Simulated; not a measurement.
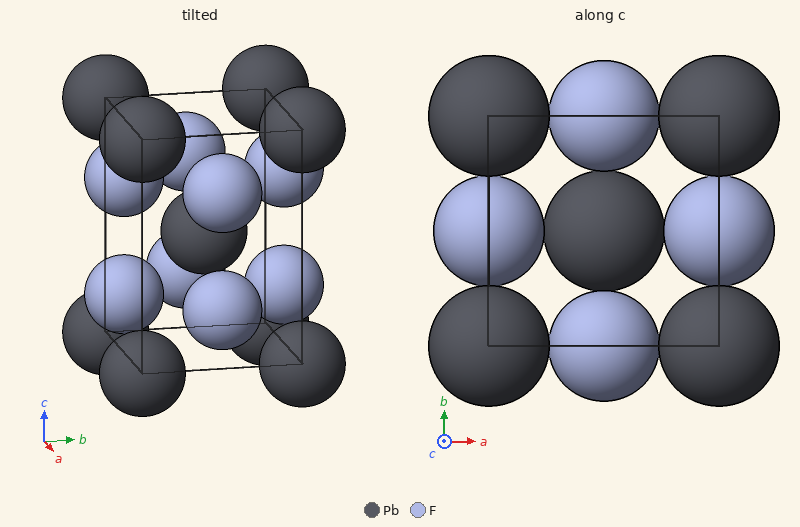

The figure gives a space-filling picture of the atoms, viewed slightly off an axis and along the c axis. The parallelepiped is the conventional unit cell.

PbF$_{2}$, space group I4/mmm (No. 139), a = 4.187 Å, b = 4.187 Å, c = 6.189 Å, α = 90.00°, β = 90.00°, γ = 90.00°. The structure was taken from a structure type filled with these elements by a generator (whether the compound takes this form wasn't checked). The cell was then strained or its atoms displaced on purpose. It was the input of a calculation with the program.

This one geometry was computed with an electronic-structure code (DFT, plane waves, PAW) at three levels of theory: PBE, r2SCAN and HSE06. It was relaxed with r2SCAN and then strained.

Question: Which level gives the highest pressure at this volume, and what does that say about its equilibrium volume?

Answer: Highest: PBE (-0.3 GPa), which points to the largest equilibrium volume. Lowest, with the smallest volume: r2SCAN (-3.1 GPa). Levels within 0.5 GPa of each other can't be told apart.

Question: How does the band gap change with the level of theory?

Answer: PBE: a gap of 4.31 eV, indirect; r2SCAN: a gap of 4.82 eV, indirect; HSE06: a gap of 5.63 eV, indirect.

Question: Collect the results in a table.

Answer:
| level | cutoff (eV) | k-mesh of the run's cell | gap (eV) | pressure (GPa) |
| --- | --- | --- | --- | --- |
| PBE | 420 | 8×8×8 | 4.31 | -0.3 |
| r2SCAN | 500 | 8×8×8 | 4.82 | -3.1 |
| HSE06 | 420 | 6×6×6 | 5.63 | -1.9 |

Gaps are taken on the k-mesh, the band path or extra points of each run.

Wall times with 3 atoms in the input: PBE single point, 1.1 s; r2SCAN single point, 3.5 s; HSE06 single point, 50 s. They ran on 4 threads of Arm Neoverse V1. Launch command: `dft run input.yaml --threads 4 --pin off --max-ram 3686MiB --backend cpu --events-out ev --progress --plain --runs-dir out`. The times give a sense of scale, and aren't a controlled comparison. The hosts were shared, so the times are rough. The program was a development build.
